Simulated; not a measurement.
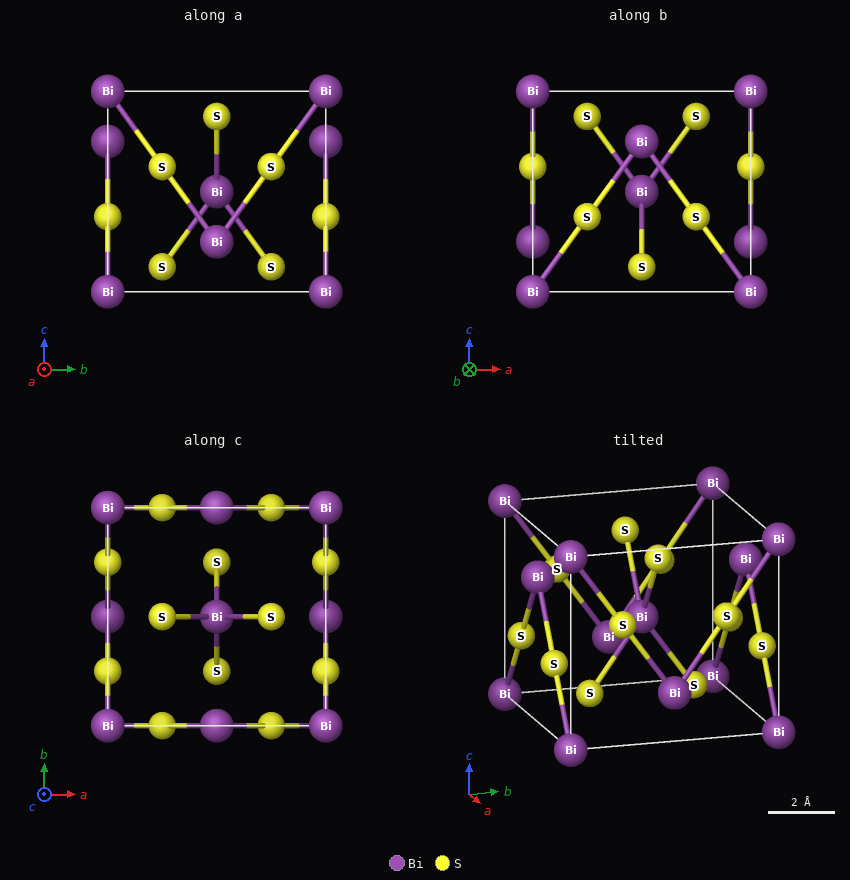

Ball-and-stick drawing of the structure, looking along the a axis, along the b axis, along the c axis and slightly off an axis. The frame is the conventional unit cell; atoms at its boundary are shown with their periodic copies.

Lattice parameters: a = 6.6359 Å, b = 6.6359 Å, c = 6.1006 Å, α = 90.000°, β = 90.000°, γ = 90.000°.

Q: Write down what is shown as a CIF in P1 with every atom of the cell.

A:
```cif
data_structure
_symmetry_space_group_name_H-M 'P 1'
_symmetry_Int_Tables_number 1
_cell_length_a 6.6359
_cell_length_b 6.6359
_cell_length_c 6.1006
_cell_angle_alpha 90.000
_cell_angle_beta 90.000
_cell_angle_gamma 90.000
_cell_volume 268.64
loop_
_atom_site_label
_atom_site_type_symbol
_atom_site_fract_x
_atom_site_fract_y
_atom_site_fract_z
_atom_site_occupancy
Bi1 Bi 0.5000 0.0000 0.7500 1
Bi2 Bi 0.0000 0.0000 0.0000 1
S1 S 0.0000 0.2500 0.6250 1
S2 S 0.5000 0.2500 0.1250 1
S3 S 0.2500 0.0000 0.3750 1
S4 S 0.2500 0.5000 0.8750 1
Bi3 Bi 0.0000 0.5000 0.2500 1
Bi4 Bi 0.5000 0.5000 0.5000 1
S5 S 0.5000 0.7500 0.1250 1
S6 S 0.0000 0.7500 0.6250 1
S7 S 0.7500 0.5000 0.8750 1
S8 S 0.7500 0.0000 0.3750 1
```

The cell started as a random cell made by a generator, so it need not be a real form of the compound. Earlier steps of the study may have refined or changed the cell and positions. The program was used for an electronic-structure calculation on it.

Time and hardware: the PBE single point behind this (12 atoms in its input) took 27 s (wall time) on one thread of Intel Xeon at 2.7 GHz, with a peak memory of 0.64 GiB. The command was `dft run input.yaml --threads 1 --pin off --max-ram 2560MiB --backend cpu --events-out ev --progress --plain --runs-dir out`. The host was shared, and the program was a development build.
